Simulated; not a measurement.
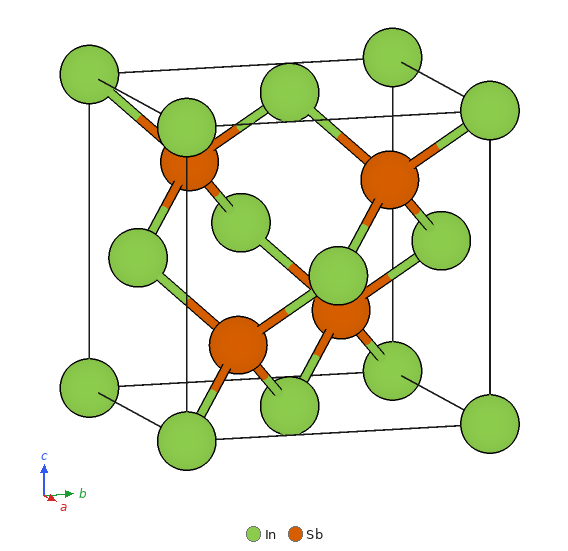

Ball-and-stick representation of a periodic structure, projected slightly off an axis. The edges of the conventional unit cell are marked. Cell: a = 6.27 Å, b = 6.27 Å, c = 6.27 Å, α = 90.00°, β = 90.00°, γ = 90.00°.

The picture shows a generated cell, made by putting these elements into a known structure type (the compound may or may not exist in this form); the geometry isn't optimised. It went into a calculation with the program.

Q: Caption:

A: This is InSb. Symmetry: F-43m (No. 216), face-centred cubic lattice. This arrangement goes by the name zinc blende (sphalerite type). The cell has 8 atoms, namely 4 In, 4 Sb. Each In atom has four Sb in a tetrahedral arrangement at about 2.7 Å around it. The coordination shell of Sb holds four In in a tetrahedral arrangement at about 2.7 Å. The bonds build a three-dimensional framework.

Level of theory and settings: unnamed code, DFT, PAW plane waves, PBE, a basis cut at 420 eV, k-points about 0.25 Å⁻¹ apart, cold smearing of 0.046 eV, no spin polarisation.

Q: Is it conducting or gapped at this level?

A: A semiconductor at this level, with a gap of 0.38 eV on the k-mesh.

Q: What charge does Bader's analysis assign to each element?

A: In +0.44 e; Sb -0.44 e.

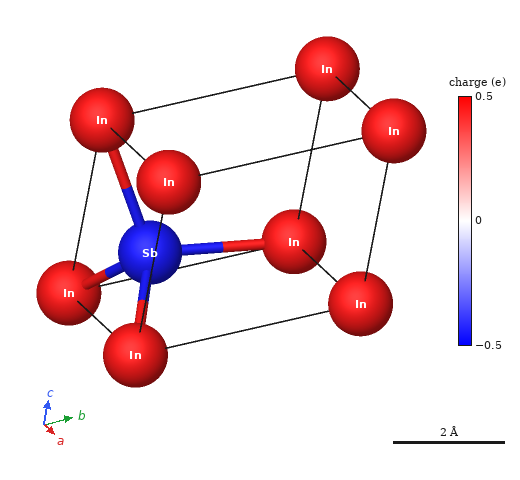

The atoms coloured by those charges. The run's cell of 2 atoms is drawn, so axes and origin can differ from the first picture.

Q: Is this the optimised geometry for these settings?

A: No. All forces vanish to within 0.01 eV/Å. The pressure is 9.4 GPa, so the cell would expand.

Run time: the run behind this (2 atoms in its input) took 19 s of wall time on one thread (processor not recorded). The program was a development build.
